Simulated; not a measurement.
**Geometry relaxation, with input and output: FeSi₁₆ (part 2 of 2)**

Continued. System: FeSi₁₆ (defect cell, 17 atoms in the cell). Method: DFT r2SCAN, scalar-relativistic, plane waves, PAW, PAW set soft_1, spin-polarised; cutoff 500 eV, 2×2×2 k-mesh, Gaussian smearing of 0.05 eV, collinear spins. It belongs to a series of runs on one base structure; here: end point A relaxed.

Geometry of the input (Å; fractional positions):
```
0.0000  5.4300  5.4300
5.4300  0.0000  5.4300
5.4300  5.4300  0.0000
Si 0.0000  0.0000  0.0000
Si 0.1250  0.1250  0.1250
Si -0.0000  0.0000  0.5000
Si 0.1250  0.1250  0.6250
Si -0.0000  0.5000  0.0000
Si 0.1250  0.6250  0.1250
Si -0.0000  0.5000  0.5000
Si 0.1250  0.6250  0.6250
Si 0.5000  -0.0000  0.0000
Si 0.6250  0.1250  0.1250
Si 0.5000  0.0000  0.5000
Si 0.6250  0.1250  0.6250
Si 0.5000  0.5000  0.0000
Si 0.6250  0.6250  0.1250
Si 0.5000  0.5000  0.5000
Si 0.6250  0.6250  0.6250
Fe 0.2558  0.7443  0.7463
```

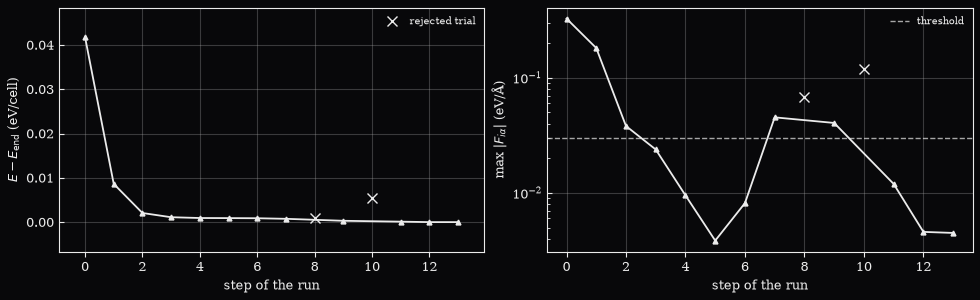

Progress of the relaxation, step by step (the first geometry is step 0 here and step 1 in the log).

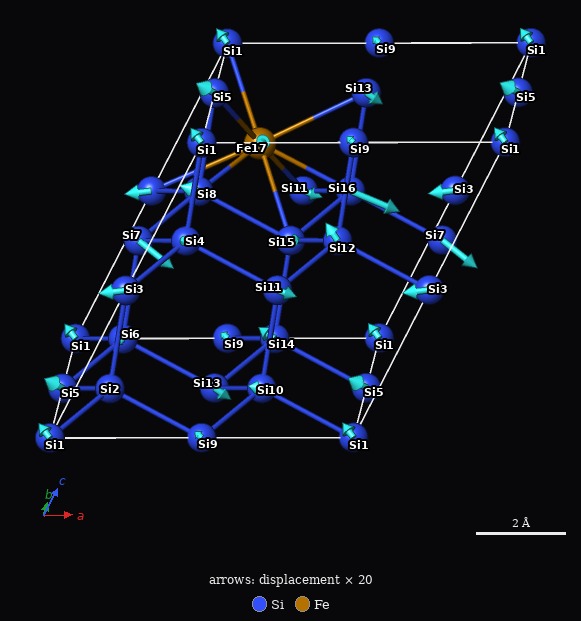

The starting structure with the displacements as teal arrows, magnified 20 times (ball-and-stick view of the cell of the calculation, seen at an oblique angle). Si16 moves most: 0.062 Å. Largest moves by element: Si 0.062 Å, Fe 0.022 Å. The lattice vectors keep their values. Among the contacts that change: Si16–Fe17 2.316 → 2.370 Å, Si5–Fe17 2.716 → 2.763 Å, Si3–Fe17 2.727 → 2.762 Å, Si8–Fe17 2.329 → 2.364 Å. Among the angles that change: Si8–Si7–Si16 109.5° → 107.2°, Si7–Si8–Fe17 178.8° → 176.7°. Over 13 geometry steps the energy falls by 41.8 meV per cell of the calculation. The largest force component goes from 0.33 to 0.0045 eV/Å. The line search rejected the trial steps at points 8, 10 (counted from 0) and went back. (Atoms are counted from 1 in the order of the input.)

```
preconditioner: auto → Kerker (q_TF=auto, 2.165 Å⁻¹)  [metal: Δε(μ)=0.031 eV  Ē_g=8.276 eV  σ=0.050 eV  W_gap=0.33  n_scr=58 (ndim 8)  ℏωp=17.6 eV  f_vac=0.000  D(μ)=4.06/eV (n_scr^D=14)]
spin=Collinear: Kerker preconditioning applied to the charge; magnetization (m = ρ↑ − ρ↓) channel mixes plain (no charge-response kernel on spin).
Stability not checked: this state was not tested for a lower state beside it, because the mixer in use, unlike msr1, does not test its closes by its own steps (another_mixer; see scf.mixing.algorithm and scf.lower_state_search)
Magnetization: 2.2500 μB (41.1250 up, 38.8750 down)
Absolute magnetization: 2.9475 μB (∫|ρ↑−ρ↓|, with the PAW one-centre terms)
Spin contamination: 0.1167 ħ² per cell (⟨S²⟩ above its minimum at these occupations)
Per-site moments (μB) at R_I (Å): [(-0.003830128579092613, 0.9672460544247141), (0.00845117193175085, 0.9652341681211137), (-0.00415131542896794, 0.9669636671092227), (0.027934976673193095, 0.9629247723171921), (-0.004126628657649611, 0.9669740807546666), (0.027947007264591824, 0.9629467611279668), (0.0031060517860074773, 0.9624765933898132), (0.026978259940728295, 0.9624765933898132), (-0.004541542171155654, 0.9647910012565991), (0.008912118939728673, 0.965038002631697), (-0.0032538803390816566, 0.9674768304942751), (0.009126028531413304, 0.9647910012565991), (-0.0032180169888077178, 0.96755551958154), (0.009120996537855754, 0.9648492335527689), (0.0019473364180951018, 0.9677713757731153), (0.030242298692919896, 0.965340800914114), (1.975856975122261, 0.9752313294510816)]
Free energy (F): -14708.029091 eV
Harris-Foulkes:  -14708.029091 eV  (|F-HF|=1.55e-8)
Internal energy: -14708.024011 eV  (E = F + TS)
[...]
E sigma→0 (E₀):  -14708.026551 eV
Entropy (-TS):   -0.005080 eV (-0.299 meV/atom)
Fermi energy:    7.254052 eV
--- Per-component energies (eV) ---
  E_band       = -309.950582
  E_kinetic    = 995.270490
  E_local      = -4882.075602  (includes V_loc(G=0)·N_el)
  E_nonlocal   = 652.015614
  E_hartree    = 2118.300230
  E_xc         = -950.424652
  E_vxc        = -972.179317  (∫ρ·V_xc dr)
  E_paw        = -9694.266851  (= ΣΔE_a)
  E_vpaw       = -382.596005  (= ΣTr[D̂ρ^β])
  E_aug_tail   = -0.000990  (compensation charges beyond the density's cutoff)
  E_vtau       = 43.018174  (kinetic-family band-sum trace: ∫τ·v_τ [+ j·A + Jᵃ·Aᵃ] dr)
  E_ewald      = -2945.329846
  E_core_change = -1.512403  (= ΣΔE_core)
  E_smearing   = -0.005080  (= −TS)
  E_closure    = 0.000000  (closes the sum)
  Σ components = -14708.029091   (vs F -14708.029091, Δ=0.00e0)
--- Forces (eV/Å), atoms counted from 1 ---
  atom   1  Si     0.00136091     0.00181218     0.00004126
  atom   2  Si    -0.00253247    -0.00278856    -0.00163522
  atom   3  Si    -0.00102922    -0.00074108     0.00284943
  atom   4  Si     0.00110433     0.00053977    -0.00271455
  atom   5  Si     0.00075874     0.00293457    -0.00115667
  atom   6  Si     0.00156735    -0.00311284    -0.00007942
  atom   7  Si    -0.00162806     0.00065340     0.00113366
  atom   8  Si     0.00119279     0.00092735     0.00089159
  atom   9  Si     0.00371851     0.00060371    -0.00182349
  atom  10  Si    -0.00450450     0.00056315     0.00234241
  atom  11  Si    -0.00039379    -0.00231296     0.00053513
  atom  12  Si    -0.00009759     0.00236981    -0.00011152
  atom  13  Si     0.00216560     0.00146486    -0.00279325
  atom  14  Si    -0.00116755    -0.00076337     0.00208954
  atom  15  Si    -0.00046287    -0.00095854     0.00108204
  atom  16  Si    -0.00169266    -0.00170338    -0.00006518
  atom  17  Fe     0.00154083     0.00042575    -0.00059895
  max |Σ_I F_I| component: 9.97e-5 eV/Å
--- Relaxed structure (14 steps of the walk, 12 accepted, 0 SCFs on fresh bases) ---
  F+E_penalty+E_count = -14708.02909131 eV   max|allowed force component| = 4.492e-3 eV/Å
  atoms:
    - { symbol: Si, position: [-0.0029983352163057185, 0.0018731902193169171, 0.001944394316951708] }
    - { symbol: Si, position: [0.12511434185494757, 0.12475828646948332, 0.1249046835242908] }
    - { symbol: Si, position: [-0.00412570245155347, 0.0020924020489007655, 0.49873906631925363] }
    - { symbol: Si, position: [0.12408617536406445, 0.12415865837159472, 0.6253211749329824] }
    - { symbol: Si, position: [-0.004074748695202329, 0.4985973660147799, 0.0021740771248759394] }
    - { symbol: Si, position: [0.12416792762847184, 0.6252214503830095, 0.12418429883843396] }
    - { symbol: Si, position: [0.007972047739133292, 0.4963667918819731, 0.4964029054265986] }
    - { symbol: Si, position: [0.12125306777417716, 0.6256763715426019, 0.6257710435860053] }
    - { symbol: Si, position: [0.49831172432339554, 0.0007320440496417779, 0.0008675062721508753] }
    - { symbol: Si, position: [0.6224791288714266, 0.1251759068212917, 0.1253785232603471] }
    - { symbol: Si, position: [0.5036554756385434, -0.0018779613524754768, 0.49945655633817115] }
    - { symbol: Si, position: [0.6214634624335033, 0.12592210860141406, 0.6278429199098058] }
    - { symbol: Si, position: [0.5037364881714165, 0.49926164518196015, -0.0017569637797316684] }
    - { symbol: Si, position: [0.6214946054063168, 0.6276848934021864, 0.12608528971463784] }
    - { symbol: Si, position: [0.5016434683504735, 0.5000649059138652, 0.500249679116371] }
    - { symbol: Si, position: [0.634746183166116, 0.6222108473689286, 0.622374789538902] }
    - { symbol: Fe, position: [0.2568256896410761, 0.7463852930815287, 0.7464057555599544] }
```

**Trajectory as extended XYZ (Å, eV, eV/Å), 6 of the 14 frames kept, from step=1 to step=14**
```
17
Lattice="0.0000 5.4300 5.4300 5.4300 0.0000 5.4300 5.4300 5.4300 0.0000" Properties=species:S:1:pos:R:3:forces:R:3 step=1 energy=-14707.98731
Si    0.0000    0.0000    0.0000    0.2229   0.0060   0.0038
Si    1.3575    1.3575    1.3575   -0.0785   0.1094   0.1161
Si    2.7150    2.7150    0.0000   -0.0448  -0.2479   0.0073
Si    4.0725    4.0725    1.3575    0.1695  -0.1209   0.1101
Si    2.7150    0.0000    2.7150   -0.0479   0.0127  -0.2590
Si    4.0725    1.3575    4.0725    0.1975   0.1300  -0.1412
Si    5.4300    2.7150    2.7150   -0.0514   0.0058   0.0006
Si    6.7875    4.0725    4.0725   -0.1846  -0.2938  -0.2856
Si    0.0000    2.7150    2.7150   -0.0095   0.0026  -0.0003
Si    1.3575    4.0725    4.0725   -0.0761  -0.1218  -0.1151
Si    2.7150    5.4300    2.7150   -0.0429   0.0004   0.2566
Si    4.0725    6.7875    4.0725    0.1448   0.1019  -0.1102
Si    2.7150    2.7150    5.4300   -0.0460   0.2684  -0.0050
Si    4.0725    4.0725    6.7875    0.1439  -0.1160   0.1076
Si    5.4300    5.4300    5.4300   -0.3053   0.0078  -0.0008
Si    6.7875    6.7875    6.7875   -0.2278   0.3169   0.3257
Fe    8.0942    5.4414    5.4303    0.2365  -0.0615  -0.0107
17
Lattice="0.0000 5.4300 5.4300 5.4300 0.0000 5.4300 5.4300 5.4300 0.0000" Properties=species:S:1:pos:R:3:forces:R:3 step=4 energy=-14708.02798
Si    0.0161    0.0000   -0.0008   -0.0063   0.0007  -0.0010
Si    1.3553    1.3616    1.3614   -0.0020  -0.0034  -0.0044
Si    2.7134    2.6921   -0.0105   -0.0026   0.0065  -0.0091
Si    4.0678    4.0728    1.3562   -0.0026   0.0002  -0.0047
Si    2.7136   -0.0101    2.6916   -0.0015  -0.0084   0.0082
Si    4.0687    1.3575    4.0714   -0.0063  -0.0058   0.0014
Si    5.3964    2.7189    2.7174   -0.0184   0.0050   0.0034
Si    6.7807    4.0464    4.0461    0.0227   0.0043   0.0016
Si    0.0096    2.7146    2.7147    0.0044   0.0000   0.0002
Si    1.3559    4.0676    4.0674   -0.0016   0.0043   0.0033
Si    2.7113    5.4417    2.7360   -0.0068   0.0137  -0.0082
Si    4.0926    6.7922    4.0661   -0.0029  -0.0021   0.0016
Si    2.7115    2.7366    5.4413   -0.0056  -0.0100   0.0130
Si    4.0928    4.0660    6.7922   -0.0027   0.0024  -0.0029
Si    5.4297    5.4315    5.4314    0.0111   0.0030   0.0034
Si    6.7757    6.8174    6.8171    0.0238  -0.0058  -0.0087
Fe    8.1031    5.4345    5.4313   -0.0028  -0.0046   0.0029
17
Lattice="0.0000 5.4300 5.4300 5.4300 0.0000 5.4300 5.4300 5.4300 0.0000" Properties=species:S:1:pos:R:3:forces:R:3 step=6 energy=-14708.02818
Si    0.0129   -0.0004   -0.0011   -0.0002   0.0003   0.0006
Si    1.3553    1.3598    1.3591    0.0000  -0.0007  -0.0006
Si    2.7139    2.6903   -0.0130    0.0009   0.0001   0.0026
Si    4.0645    4.0725    1.3558    0.0013  -0.0026  -0.0032
Si    2.7139   -0.0124    2.6896    0.0008   0.0026   0.0003
Si    4.0646    1.3565    4.0718    0.0009  -0.0030  -0.0028
Si    5.3915    2.7201    2.7193    0.0008   0.0019   0.0020
Si    6.7834    4.0451    4.0445    0.0020  -0.0017  -0.0020
Si    0.0128    2.7148    2.7142    0.0003   0.0003   0.0001
Si    1.3563    4.0693    4.0686    0.0005  -0.0002  -0.0001
Si    2.7106    5.4448    2.7365   -0.0013   0.0008   0.0001
Si    4.0961    6.7916    4.0656    0.0003  -0.0007  -0.0008
Si    2.7106    2.7372    5.4442   -0.0013  -0.0001   0.0008
Si    4.0961    4.0662    6.7910    0.0003  -0.0008  -0.0006
Si    5.4344    5.4323    5.4317   -0.0008   0.0025   0.0024
Si    6.7763    6.8201    6.8195   -0.0008  -0.0007  -0.0011
Fe    8.1010    5.4337    5.4329   -0.0039   0.0020   0.0023
17
Lattice="0.0000 5.4300 5.4300 5.4300 0.0000 5.4300 5.4300 5.4300 0.0000" Properties=species:S:1:pos:R:3:forces:R:3 step=9 energy=-14708.02825 accepted=F
Si    0.0157   -0.0063   -0.0060    0.0003  -0.0027  -0.0052
Si    1.3546    1.3554    1.3540    0.0060   0.0024   0.0040
Si    2.7217    2.6822   -0.0122   -0.0022  -0.0001   0.0004
Si    4.0659    4.0685    1.3484   -0.0050   0.0132  -0.0070
Si    2.7210   -0.0110    2.6815   -0.0019  -0.0013  -0.0058
Si    4.0643    1.3476    4.0694    0.0039  -0.0064   0.0132
Si    5.3875    2.7402    2.7411    0.0088  -0.0081  -0.0051
Si    6.8020    4.0532    4.0520   -0.0412   0.0005   0.0068
Si    0.0124    2.7114    2.7091    0.0044  -0.0016  -0.0005
Si    1.3605    4.0631    4.0617    0.0026  -0.0019  -0.0002
Si    2.7028    5.4491    2.7261   -0.0026  -0.0106   0.0126
Si    4.0984    6.7831    4.0575   -0.0022   0.0017   0.0040
Si    2.7022    2.7268    5.4478   -0.0019   0.0173  -0.0092
Si    4.0979    4.0596    6.7811   -0.0041   0.0038   0.0018
Si    5.4371    5.4406    5.4387    0.0059  -0.0006   0.0012
Si    6.7605    6.8309    6.8296   -0.0393  -0.0073  -0.0007
Fe    8.0896    5.4470    5.4506    0.0686   0.0020  -0.0097
17
Lattice="0.0000 5.4300 5.4300 5.4300 0.0000 5.4300 5.4300 5.4300 0.0000" Properties=species:S:1:pos:R:3:forces:R:3 step=11 energy=-14708.02375 accepted=F
Si    0.0014   -0.0072   -0.0116    0.0768  -0.0256  -0.0171
Si    1.3353    1.3502    1.3550    0.0322   0.0143   0.0172
Si    2.7228    2.6665    0.0010   -0.0468   0.0453  -0.0453
Si    4.0659    4.0554    1.3441    0.0491   0.0105   0.1181
Si    2.7257    0.0014    2.6742   -0.0501  -0.0481   0.0414
Si    4.0757    1.3520    4.0505    0.0254   0.0972   0.0004
Si    5.4129    2.7600    2.7491    0.0034  -0.0242  -0.0180
Si    6.8206    4.0710    4.0768   -0.0940  -0.0160  -0.0493
Si   -0.0042    2.7094    2.7109    0.0140  -0.0222  -0.0135
Si    1.3470    4.0594    4.0597    0.0159  -0.0020  -0.0036
Si    2.6965    5.4377    2.7245   -0.0227  -0.0211  -0.0439
Si    4.0873    6.7723    4.0565    0.0079   0.0090   0.0172
Si    2.6998    2.7262    5.4369   -0.0184  -0.0677  -0.0244
Si    4.0871    4.0565    6.7768    0.0065   0.0179   0.0096
Si    5.4294    5.4461    5.4486    0.0453  -0.0418  -0.0417
Si    6.7554    6.8221    6.8243   -0.0096   0.0430   0.0485
Fe    8.1356    5.4624    5.4531   -0.0346   0.0315   0.0043
17
Lattice="0.0000 5.4300 5.4300 5.4300 0.0000 5.4300 5.4300 5.4300 0.0000" Properties=species:S:1:pos:R:3:forces:R:3 step=14 energy=-14708.02909
Si    0.0207   -0.0057   -0.0061    0.0014   0.0018   0.0000
Si    1.3557    1.3576    1.3568   -0.0025  -0.0028  -0.0016
Si    2.7195    2.6858   -0.0110   -0.0010  -0.0007   0.0029
Si    4.0697    4.0693    1.3480    0.0011   0.0005  -0.0027
Si    2.7192   -0.0103    2.6853    0.0008   0.0029  -0.0012
Si    4.0693    1.3486    4.0692    0.0016  -0.0031  -0.0001
Si    5.3907    2.7388    2.7386   -0.0016   0.0007   0.0011
Si    6.7954    4.0563    4.0558    0.0012   0.0009   0.0009
Si    0.0087    2.7105    2.7098    0.0037   0.0006  -0.0018
Si    1.3605    4.0609    4.0598   -0.0045   0.0006   0.0023
Si    2.7019    5.4469    2.7247   -0.0004  -0.0023   0.0005
Si    4.0929    6.7837    4.0583   -0.0001   0.0024  -0.0001
Si    2.7014    2.7257    5.4463    0.0022   0.0015  -0.0028
Si    4.0930    4.0594    6.7830   -0.0012  -0.0008   0.0021
Si    5.4317    5.4403    5.4393   -0.0005  -0.0010   0.0011
Si    6.7581    6.8262    6.8253   -0.0017  -0.0017  -0.0001
Fe    8.1059    5.4475    5.4474    0.0015   0.0004  -0.0006
```

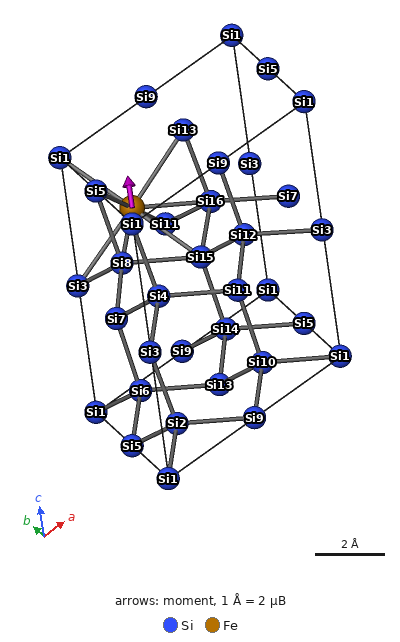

Magnetic moments of the sites as pink arrows (ball-and-stick view of the cell of the calculation, seen slightly off an axis; atoms are numbered from 1 in the order of the input); small moments hardly show. The run is collinear, so the axis drawn is arbitrary. Site moments: Fe17 (1.98 μB). They are counted near the atoms and needn't add up to the moment of the cell.

**Results in brief**

```csv
quantity,value
outcome,converged
electrons treated,80
free energy,−14708.0291 eV
Fermi energy,7.254 eV
net moment of the cell,2.25 μB
integrated absolute moment,2.95 μB
final volume,320.21 Å³
largest force (length of the vector) at the end,0.005 eV/Å
wall time,3.1 min (CPU time 12 min)
peak memory,1.9 GiB
```

**Remarks**

The electronic state found may not be the lowest one. The k-point mesh may be coarse for a cell of this size, so the results may not be converged.

Hardware: 4 threads of AMD EPYC 9R45 (Zen 5). The host was shared, and the program was a development build.
